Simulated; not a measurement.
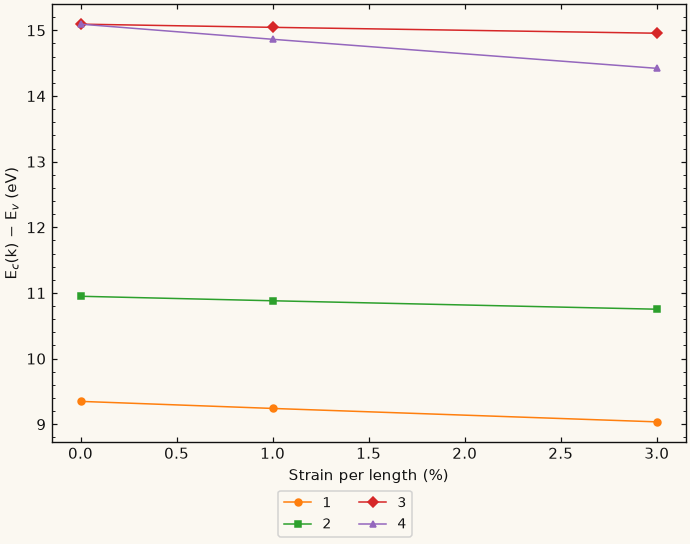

Lowest conduction level at each named k point, counted from the valence-band top at Γ. The curves are numbered.

System: rocksalt LiF, space group Fm-3m (No. 225), 2 atoms in the primitive cell, relaxed with r2SCAN; unstrained, cubic a = 3.990 Å. The cell is strained along z with the other two lengths held; symmetry fixes the atoms. Points keep the names of the unstrained cell; those that the strain makes unlike carry their directions on the cubic axes x, y, z. Level of theory: PBE, built-in PAW set, no spin polarisation, no spin-orbit coupling, 10×10×10 k mesh, 420 eV cutoff, Fermi-Dirac smearing of 0.02 eV.

Which curve belongs to which k point: L, X [001], X [100]/[010] and Γ?

1 is Γ; 2 is L; 3 is X [100]/[010]; 4 is X [001]. Γ falls by 0.31 eV, L falls by 0.20 eV, X [001] falls by 0.67 eV and X [100]/[010] falls by 0.13 eV.

Which of these conduction levels is lowest, and does that change?

The lowest is the one at Γ, over the whole range, so among these points the gap stays direct.

The strain splits the threefold valence top at Γ, and levels count from its highest part. LDA, GGA and most meta-GGA functionals understate gaps.

Timing: 3 timed runs behind this (PBE single point; inputs of 2 atoms) needed 0.79 to 3.5 s of wall time each, on 2 threads of Arm Neoverse N1 (where recorded). Some hosts were shared, and the program was a development build.
